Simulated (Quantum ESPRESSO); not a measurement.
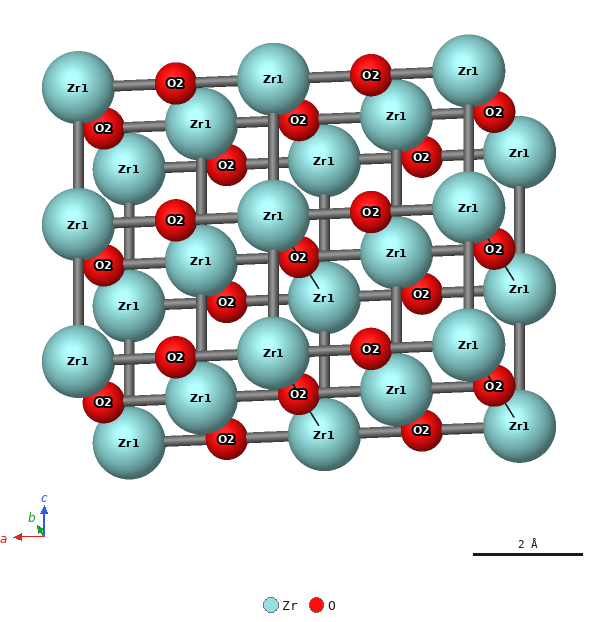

*The structure as given in the input (ball-and-stick view of the cell 2 times as large as that of the calculation, set on its symmetry axes, repeated 2 × 1 × 2, seen at an oblique angle; atoms are numbered from 1 in the order of the input). An atom can appear more than once, as a periodic image.*

Projected density-of-states run of ZrO (part 1 of 2)

The run: projected density-of-states run of ZrO (2 atoms in the cell). Method and program: Kohn-Sham DFT of a periodic cell, LDA with rVV10, JTH 2.0 LDA, no spin polarisation (Quantum ESPRESSO 7.5).

The structure was made by a generator; it need not be a known phase.

## Input
```
&CONTROL
  calculation = 'scf'
  prefix = 'pwscf'
  outdir = './tmp'
  pseudo_dir = './pseudo'
  tprnfor = .true.
  tstress = .true.
  disk_io = 'low'
/
&SYSTEM
  ibrav = 0
  A = 3.443297
  nat = 2
  ntyp = 2
  ecutwfc = 36
  ecutrho = 216
  nbnd = 15
  input_dft = 'sla+pw+nogx+nogc+vv10'
  occupations = 'smearing'
  smearing = 'gaussian'
  degauss = 0.00367493
/
&ELECTRONS
  conv_thr = 4d-10
  electron_maxstep = 120
  mixing_beta = 0.5
/
ATOMIC_SPECIES
Zr    91.2240 Zr.LDA_PW-JTH.UPF
O     15.9990 O.LDA_PW-JTH.UPF
CELL_PARAMETERS alat
   0.5304915202   -0.8476902428    0.0000000000
   0.5304915202    0.8476902428    0.0000000000
   0.0000000000    0.0000000000    0.7608807402
ATOMIC_POSITIONS alat
Zr     0.0000000000    0.0000000000    0.0000000000
O      0.5304915202    0.0000000000    0.0000000000
K_POINTS automatic
9 9 10 0 0 0
```

## File nscf.in
```
&CONTROL
  calculation = 'nscf'
  prefix = 'pwscf'
  outdir = './tmp'
  pseudo_dir = './pseudo'
  disk_io = 'low'
/
&SYSTEM
  ibrav = 0
  A = 3.443297
  nat = 2
  ntyp = 2
  ecutwfc = 36
  ecutrho = 216
  nbnd = 15
  input_dft = 'sla+pw+nogx+nogc+vv10'
  occupations = 'tetrahedra_opt'
/
&ELECTRONS
  conv_thr = 1d-08
  electron_maxstep = 120
  mixing_beta = 0.5
/
ATOMIC_SPECIES
Zr    91.2240 Zr.LDA_PW-JTH.UPF
O     15.9990 O.LDA_PW-JTH.UPF
CELL_PARAMETERS alat
   0.5304915202   -0.8476902428    0.0000000000
   0.5304915202    0.8476902428    0.0000000000
   0.0000000000    0.0000000000    0.7608807402
ATOMIC_POSITIONS alat
Zr     0.0000000000    0.0000000000    0.0000000000
O      0.5304915202    0.0000000000    0.0000000000
K_POINTS automatic
14 14 15 0 0 0
```

## File projwfc.in
```
&PROJWFC
  prefix = 'pwscf'
  outdir = './tmp'
  filpdos = 'p'
  Emin = -1
  Emax = 24
  DeltaE = 0.05
/
```

Launch command:
```bash
OMP_NUM_THREADS=1 pw.x -in pw.in > pw.out
OMP_NUM_THREADS=1 pw.x -in nscf.in > nscf.out
OMP_NUM_THREADS=1 projwfc.x -in projwfc.in > projwfc.out
```

## What the program printed
```
This program is part of the open-source Quantum ESPRESSO suite
     for quantum simulation of materials; please cite
         "P. Giannozzi et al., J. Phys.:Condens. Matter 21 395502 (2009);
         "P. Giannozzi et al., J. Phys.:Condens. Matter 29 465901 (2017);
         "P. Giannozzi et al., J. Chem. Phys. 152 154105 (2020);
          URL
     in publications or presentations arising from this work. More details at

     file Zr.LDA_PW-JTH.UPF: wavefunction(s)  5S 5P 4D 0D renormalized
     file O.LDA_PW-JTH.UPF: wavefunction(s)  0S 2P 0P renormalized

     IMPORTANT: XC functional enforced from input :
     Exchange-correlation= SLA+PW+NOGX+NOGC+VV10
                           (   1   4   0   0  26   0   0)
     Any further DFT definition will be discarded
     Please, verify this is what you really want

     Message from routine setup:
     using ibrav=0 with symmetry is DISCOURAGED, use correct ibrav instead

     G-vector sticks info
     --------------------
     sticks:   dense  smooth     PW     G-vecs:    dense   smooth      PW
     Sum         657     445    151                10099     5523    1113

     Using Slab Decomposition

     bravais-lattice index     =            0
     lattice parameter (alat)  =       6.5069  a.u.
     unit-cell volume          =     188.5308 (a.u.)^3
     number of atoms/cell      =            2
     number of atomic types    =            2
     number of electrons       =        18.00
     number of Kohn-Sham states=           15
     kinetic-energy cutoff     =      36.0000  Ry
     charge density cutoff     =     216.0000  Ry
     scf convergence threshold =      4.0E-10
     mixing beta               =       0.5000
     number of iterations used =            8  plain     mixing
     Exchange-correlation= SLA+PW+NOGX+NOGC+VV10
                           (   1   4   0   0  26   0   0)

     celldm(1)=   6.506888  celldm(2)=   0.000000  celldm(3)=   0.000000
     celldm(4)=   0.000000  celldm(5)=   0.000000  celldm(6)=   0.000000

     crystal axes: (cart. coord. in units of alat)
               a(1) = (   0.530492  -0.847690   0.000000 )
               a(2) = (   0.530492   0.847690   0.000000 )
               a(3) = (   0.000000   0.000000   0.760881 )

     reciprocal axes: (cart. coord. in units 2 pi/alat)
               b(1) = (  0.942522 -0.589838  0.000000 )
               b(2) = (  0.942522  0.589838 -0.000000 )
               b(3) = ( -0.000000  0.000000  1.314266 )

     PseudoPot. # 1 for Zr read from file:
     Zr.LDA_PW-JTH.UPF
     Pseudo is Projector augmented-wave + core cor, Zval = 12.0
     Generated using ATOMPAW code
     Shape of augmentation charge: BESSEL
     Using radial grid of 1072 points,  6 beta functions with:
                l(1) =   0
                l(2) =   0
                l(3) =   1
                l(4) =   1
                l(5) =   2
                l(6) =   2
     Q(r) pseudized with 0 coefficients

     PseudoPot. # 2 for O  read from file:
     O.LDA_PW-JTH.UPF
     Pseudo is Projector augmented-wave + core cor, Zval =  6.0
     Generated using ATOMPAW code
     Shape of augmentation charge: SINC**2
     Using radial grid of  943 points,  4 beta functions with:
                l(1) =   0
                l(2) =   0
                l(3) =   1
                l(4) =   1
     Q(r) pseudized with 0 coefficients

     atomic species   valence    mass     pseudopotential
     Zr               12.00    91.22400     Zr( 1.00)
     O                 6.00    15.99900     O ( 1.00)

      8 Sym. Ops., with inversion, found

   Cartesian axes

     site n.     atom                  positions (alat units)
         1        Zr     tau(   1) = (   0.0000000   0.0000000   0.0000000  )
         2        O      tau(   2) = (   0.5304915   0.0000000   0.0000000  )

     number of k points=   150  Gaussian smearing, width (Ry)=  0.0037

     Number of k-points >= 100: set verbosity='high' to print them.

     Dense  grid:    10099 G-vectors     FFT dimensions: (  32,  32,  24)

     Smooth grid:     5523 G-vectors     FFT dimensions: (  25,  25,  20)

     Check: negative core charge=   -0.000015

     Initial potential from superposition of free atoms

     starting charge      17.9967, renormalised to      18.0000

Carrying out rVV10 run using the following parameters:
Nqs =      20    Nr_points =    1024   r_max =   100.000
b_value =  6.30000    beta =  0.00901
     q_mesh =  0.00010000  0.00030000  0.00058939  0.00100810
               0.00161396  0.00249058  0.00375900  0.00559430
               0.00824984  0.01209221  0.01765183  0.02569619
               0.03733578  0.05417739  0.07854596  0.11380545
               0.16482331  0.23864234  0.34545298  0.50000000

Gradients computed in Reciprocal space

     Starting wfcs are   26 randomized atomic wfcs

     Self-consistent Calculation

     iteration #  1     ecut=    36.00 Ry     beta= 0.50
     Davidson diagonalization with overlap
     ethr =  1.00E-02,  avg # of iterations =  4.3

     total energy              =    -339.61987650 Ry
     estimated scf accuracy    <       0.75272405 Ry

     iteration #  2     ecut=    36.00 Ry     beta= 0.50
     Davidson diagonalization with overlap
     ethr =  4.18E-03,  avg # of iterations =  2.2

     total energy              =    -339.77428258 Ry
     estimated scf accuracy    <       0.66656780 Ry

     iteration #  3     ecut=    36.00 Ry     beta= 0.50
     Davidson diagonalization with overlap
     ethr =  3.70E-03,  avg # of iterations =  2.0

     total energy              =    -339.91957026 Ry
     estimated scf accuracy    <       0.01637409 Ry

     iteration #  4     ecut=    36.00 Ry     beta= 0.50
     Davidson diagonalization with overlap
     ethr =  9.10E-05,  avg # of iterations =  2.7

     total energy              =    -339.92154269 Ry
     estimated scf accuracy    <       0.00084261 Ry

     iteration #  5     ecut=    36.00 Ry     beta= 0.50
     Davidson diagonalization with overlap
     ethr =  4.68E-06,  avg # of iterations =  3.7

     total energy              =    -339.92163039 Ry
     estimated scf accuracy    <       0.00004111 Ry

     iteration #  6     ecut=    36.00 Ry     beta= 0.50
     Davidson diagonalization with overlap
     ethr =  2.28E-07,  avg # of iterations =  2.0

     total energy              =    -339.92163402 Ry
     estimated scf accuracy    <       0.00000377 Ry

     iteration #  7     ecut=    36.00 Ry     beta= 0.50
     Davidson diagonalization with overlap
     ethr =  2.09E-08,  avg # of iterations =  2.1

     total energy              =    -339.92163509 Ry
     estimated scf accuracy    <       0.00000036 Ry

     iteration #  8     ecut=    36.00 Ry     beta= 0.50
     Davidson diagonalization with overlap
     ethr =  1.99E-09,  avg # of iterations =  2.0

     total energy              =    -339.92163518 Ry
     estimated scf accuracy    <          6.4E-09 Ry

     iteration #  9     ecut=    36.00 Ry     beta= 0.50
     Davidson diagonalization with overlap
     ethr =  3.56E-11,  avg # of iterations =  3.9

     total energy              =    -339.92163518 Ry
     estimated scf accuracy    <       0.00000001 Ry

     iteration # 10     ecut=    36.00 Ry     beta= 0.50
     Davidson diagonalization with overlap
     ethr =  3.56E-11,  avg # of iterations =  2.2

     End of self-consistent calculation

     Number of k-points >= 100: set verbosity='high' to print the bands.

     the Fermi energy is    13.7638 ev

!    total energy              =    -339.92163518 Ry
     total all-electron energy =      -339.921635 Ry
     estimated scf accuracy    <          2.3E-10 Ry
     smearing contrib. (-TS)   =      -0.00008062 Ry
     internal energy E=F+TS    =    -339.92155456 Ry

     The total energy is F=E-TS. E is the sum of the following terms:
     one-electron contribution =     -26.04986636 Ry
     hartree contribution      =      26.01927643 Ry
     xc contribution           =     -21.21400901 Ry
     ewald contribution        =    -101.74409134 Ry
     one-center paw contrib.   =    -216.93286427 Ry

     convergence has been achieved in  10 iterations

     Forces acting on atoms (cartesian axes, Ry/au):

     atom    1 type  1   force =     0.00000000    0.00000000    0.00000000
     atom    2 type  2   force =     0.00000000    0.00000000    0.00000000

     Total force =     0.000000     Total SCF correction =     0.000000

     Computing stress (Cartesian axis) and pressure

          total   stress  (Ry/bohr**3)                   (kbar)     P=      471.47
   0.00854292   0.00000000   0.00000000         1256.71        0.00        0.00
   0.00000000  -0.00081734   0.00000000            0.00     -120.24        0.00
   0.00000000   0.00000000   0.00188944            0.00        0.00      277.95

=------------------------------------------------------------------------------=
   JOB DONE.
=------------------------------------------------------------------------------=
```

## File nscf.out
```
This program is part of the open-source Quantum ESPRESSO suite
     for quantum simulation of materials; please cite
         "P. Giannozzi et al., J. Phys.:Condens. Matter 21 395502 (2009);
         "P. Giannozzi et al., J. Phys.:Condens. Matter 29 465901 (2017);
         "P. Giannozzi et al., J. Chem. Phys. 152 154105 (2020);
          URL
     in publications or presentations arising from this work. More details at

     file Zr.LDA_PW-JTH.UPF: wavefunction(s)  5S 5P 4D 0D renormalized
     file O.LDA_PW-JTH.UPF: wavefunction(s)  0S 2P 0P renormalized

     IMPORTANT: XC functional enforced from input :
     Exchange-correlation= SLA+PW+NOGX+NOGC+VV10
                           (   1   4   0   0  26   0   0)
     Any further DFT definition will be discarded
     Please, verify this is what you really want

     Atomic positions and unit cell read from directory:
     ./tmp/pwscf.save/

     Message from routine setup:
     using ibrav=0 with symmetry is DISCOURAGED, use correct ibrav instead
     [opt_tetra]  Optimized tetrahedron method is used.

     G-vector sticks info
     --------------------
     sticks:   dense  smooth     PW     G-vecs:    dense   smooth      PW
     Sum         657     445    155                10099     5523    1149

     Using Slab Decomposition

     bravais-lattice index     =            0
     lattice parameter (alat)  =       6.5069  a.u.
     unit-cell volume          =     188.5308 (a.u.)^3
     number of atoms/cell      =            2
     number of atomic types    =            2
     number of electrons       =        18.00
     number of Kohn-Sham states=           15
     kinetic-energy cutoff     =      36.0000  Ry
     charge density cutoff     =     216.0000  Ry
     Exchange-correlation= SLA+PW+NOGX+NOGC+VV10
                           (   1   4   0   0  26   0   0)
```

The Quantum ESPRESSO run behind this (2 atoms in its input) took 47 s on one thread of Intel Xeon Platinum 8488C (Sapphire Rapids). The host was shared, so the time is rough.
